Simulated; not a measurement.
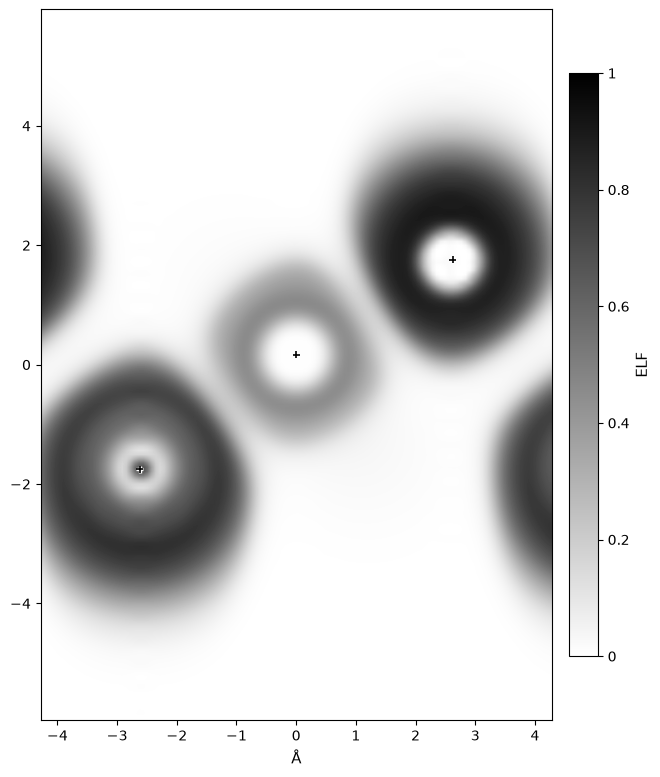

The electron localisation function on a plane through atoms (crosses mark nuclei in the plane).

Level of theory: DFT, r2SCAN, plane waves, PAW.

Candidates:
A. Ga2SbAs, a = 4.18 Å, b = 4.18 Å, c = 11.76 Å, α = 90.00°, β = 90.00°, γ = 90.00°. Space group P-4m2; started from the ordered alloy on zincblende lattice prototype, which need not be the ambient phase.
B. In3GaN4, a = 12.68 Å, b = 3.45 Å, c = 5.99 Å, α = 90.00°, β = 117.94°, γ = 90.00°. Space group Cm; started from the ordered alloy on wurtzite lattice prototype, which need not be the ambient phase.
C. PbIBr (slab), a = 4.54 Å, b = 4.54 Å, c = 30.50 Å, α = 90.00°, β = 90.00°, γ = 120.00°. Started from the 1T monolayer (Janus) prototype, which need not be the ambient phase.

Which candidate gave the map?

Answer. Candidate C: PbIBr on the (110) plane of the calculation cell, a cut from vacuum to vacuum, which holds Pb, Br and I. Pb–Br (3.07 Å): the ELF is about 0.25 at the midpoint. Pb–I (3.25 Å): the ELF peaks at about 0.75 in the valence shell of I, 1.3 Å from its nucleus, and drops to about 0.20 between the two atoms.

Wall time of the runs: r2SCAN single point (8 atoms), 16 s; r2SCAN relaxation (2 runs, 3 to 8 atoms), 41 s to 1.8 min each. They ran on 4 threads of Arm Neoverse V1 or Arm Neoverse V2. Each time covers all that its run computed. The hosts were shared, so the times are rough. The program was a development build.
